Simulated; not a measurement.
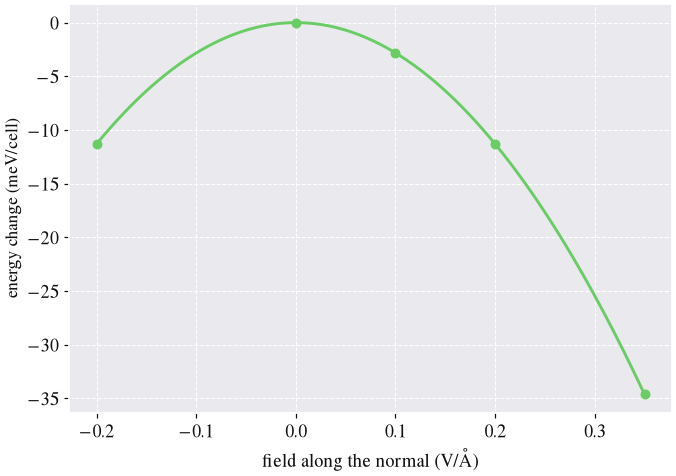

Calculation: a free-standing sheet in an external electric field along +c, atoms held, the sheet is isolated along c, plane waves with PAW datasets, Γ-centred k mesh. Level: PBE with D3(BJ), no spin polarisation.

wave cutoff 420 eV; k mesh 12×12×1; occupations Gaussian; smearing width 0.02 eV; cell kind slab; boundary isolated.

Structure:
```xyz
4
Lattice="4.0270 0.0000 0.0000 -2.0135 3.4875 0.0000 0.0000 0.0000 34.0000" Properties=species:S:1:pos:R:3 pbc="T T T"
In    0.0000    0.0000   18.3976
In    0.0000    0.0000   15.6024
Se    0.0000    2.3250   19.6932
Se    0.0000    2.3250   14.3068
```

Energy change against field along the normal for InSe (a slab or sheet, periodic in two directions).

A parabola through the points at small field, E = −pF − αF²/2, gives a polarisability α of 0.57 e·Å²/V per cell and a dipole p of 0.000 e·Å, zero within the fit. Among the computed points the energy change is highest at 0.00 V/Å and falls on both sides, to −11.30 meV/cell at −0.20 V/Å and −34.62 meV/cell at 0.35 V/Å, as the field polarises the system.

Note: xc potential rough in thin density.

Run times: 4 timed runs behind this (PBE+D3(BJ) single point; inputs of 4 atoms) took 54 to 68 s of wall time each, on 2 threads of Intel Xeon at 2.5 GHz (Skylake/Cascade Lake). The hosts were shared, so the times are rough. The program was a development build.
